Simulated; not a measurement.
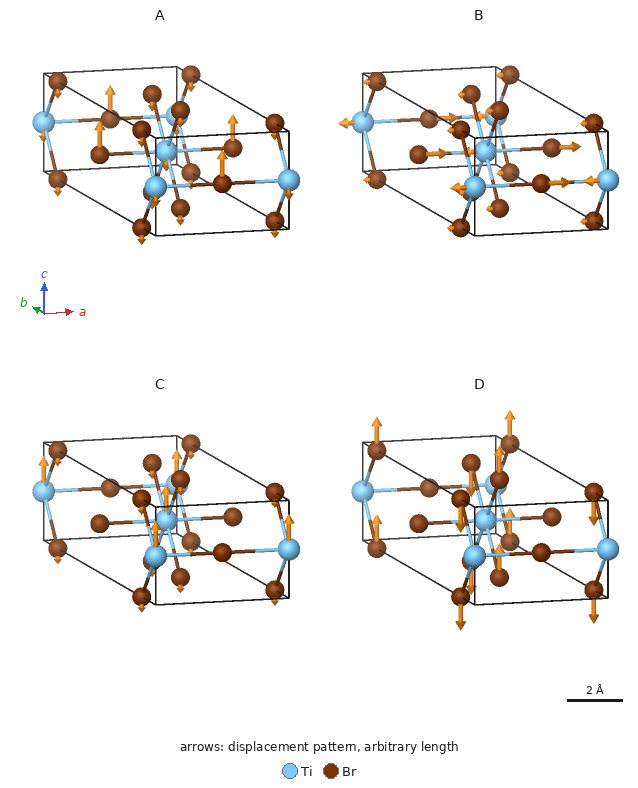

Four optical modes of crystalline TiBr3 (a generated structure) at the zone centre, in no order. Displacements are drawn as orange arrows; their common scale and sign are arbitrary. Style: ball-and-stick. Shown: the conventional cell (2 times the calculation's cell), slightly off an axis. Lengths and directions refer to the drawn axes.

These are results of an electronic-structure code, DFT PBE, scalar-relativistic, plane waves, PAW, not measurements. (plane-wave cutoff 420 eV; k-point mesh 10 × 10 × 12; occupations gaussian; smearing width 0.2 eV; collinear spin)

The frequencies depend somewhat on the k-mesh and the smearing.

**Order them from the lowest to the highest frequency (imaginary ones first).**

A (79 cm⁻¹), D (108 cm⁻¹), B (169 cm⁻¹), C (198 cm⁻¹). A, B₁u: The Br (2c) sublattice moves against the Ti and Br (4i) sublattices, along c; it mainly bends the Br–Ti bonds; the kinetic energy is shared as Br 92 %, Ti 8 %. D, B₃g: The Ti and Br (2c) atoms stay at rest; all motion is along c; atoms of one kind move against one another, with no net shift of their sublattice. B, B₃u: The Br (2c) sublattice moves against the Ti and Br (4i) sublattices, along a; of the bonds it mainly stretches Br–Ti, some lengthening while others shorten; the kinetic energy is shared as Br 79 %, Ti 21 %. C, B₁u: The Br (2c) atoms hardly move; the Ti sublattice moves against the Br (4i) sublattice, along c; the kinetic energy is shared as Ti 75 %, Br 25 %. The crystal is metallic in this run.

The PBE phonon run behind this needed 33 min (wall time) on 4 threads of Intel Xeon 6975P-C (Granite Rapids), with a peak memory of 5.2 GiB. The command was `dft run input.yaml --threads 4 --pin off --max-ram 8192MiB --backend cpu --events-out ev --progress --plain --runs-dir out`. The host was shared, and the program was a development build.
